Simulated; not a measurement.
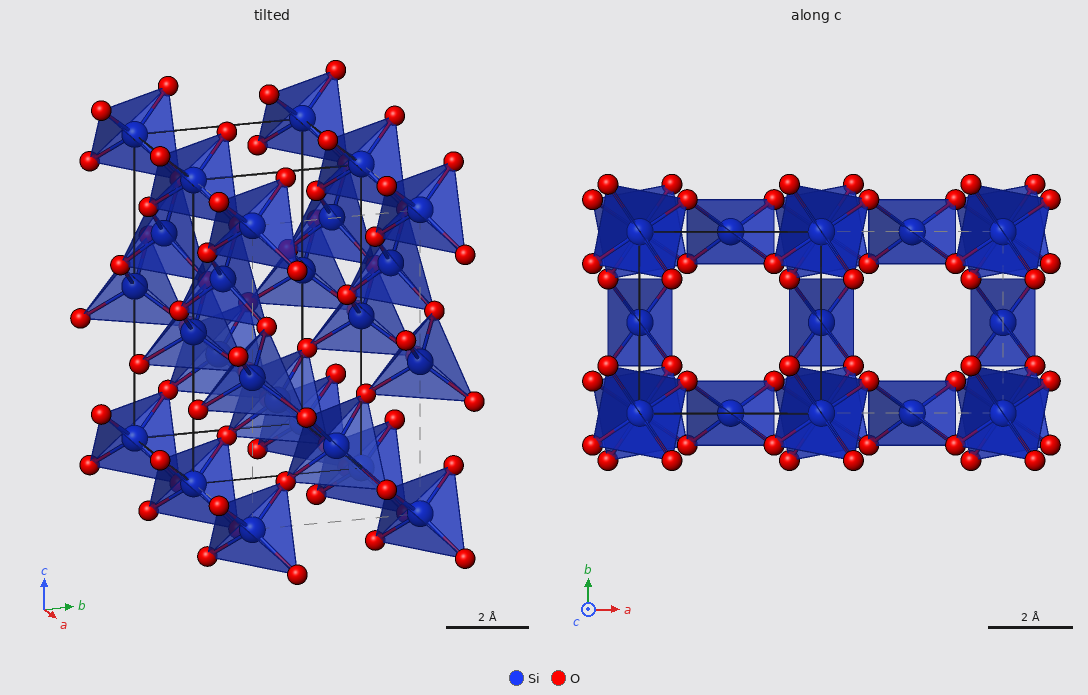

A polyhedral rendering, viewed slightly off an axis and along the c axis. 2×1×1 cells are drawn; the solid outline is the conventional unit cell. Some atoms of the next cells are drawn as well.

SiO$_{2}$, space group P-42c (No. 112), a = 4.36 Å, b = 4.36 Å, c = 7.74 Å, α = 90.00°, β = 90.00°, γ = 90.00°.

Computational set-up: DFT PBE, scalar-relativistic, plane waves, PAW, a kinetic-energy cutoff of 420 eV, a 6×6×4 k-point grid, Gaussian smearing of 0.02 eV, no spin polarisation.

What is the band gap, if any?

Answer. An insulator at this level, with a gap of 5.15 eV, indirect; the smallest direct gap is 5.29 eV.

What is the pressure at this volume?

Answer. The computed pressure is 0.0 GPa, close to zero.

Origin of the cell: a structure type filled with these elements by a generator (whether the compound takes this form wasn't checked). Earlier steps of the study may have refined or changed the cell and positions. It went into a calculation with the program.

Timing: the PBE single point behind this (12 atoms in its input) took 1.7 min (wall time) on one thread of Intel Xeon Platinum 8259CL (Skylake/Cascade Lake), with a peak memory of 0.75 GiB. The host was shared with other jobs. The program was a development build.
